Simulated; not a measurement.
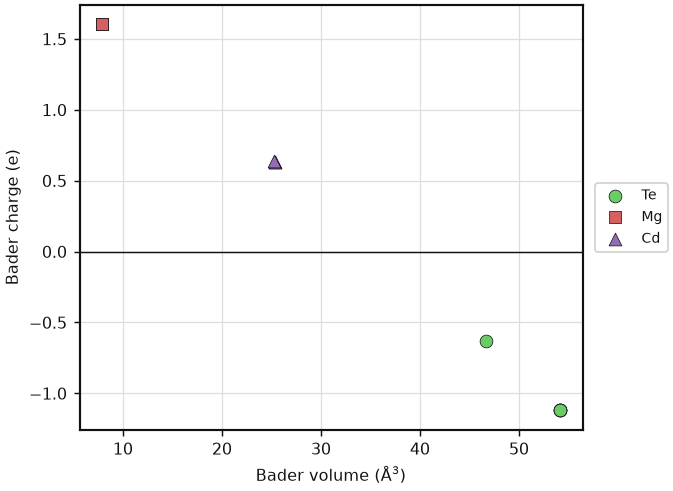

What does the plot show?

Bader charges of the atoms (positive: electrons lost), against the volumes of their basins. System: Mg₂Cd₃Te₅, space group I-4m2 (No. 119), 10 atoms in the cell. Method: DFT r2SCAN, scalar-relativistic, plane waves, PAW, no spin polarisation, 8×8×8 k mesh, 500 eV cutoff, Gaussian smearing of 0.02 eV.

The Bader charges are Mg +1.60 e, Cd +0.63 e and Te from −1.12 to −0.63 e. Summed over the cell, Mg gives up most (3.2 e) and Te takes most (5.1 e). The charges of the Te atoms differ by up to 0.49 e, so they sit on unlike sites. Te has the largest basins, 52.6 Å³ on average, and Mg the smallest, 7.9 Å³.

The structure is an invented one, so it need not be a known or stable phase.

Time and hardware: the r2SCAN single point behind this (10 atoms in its input) took 2.8 min of wall time on 4 threads of AMD EPYC 9R45 (Zen 5), with a peak memory of 5.4 GiB. The host was shared, and the program was a development build.
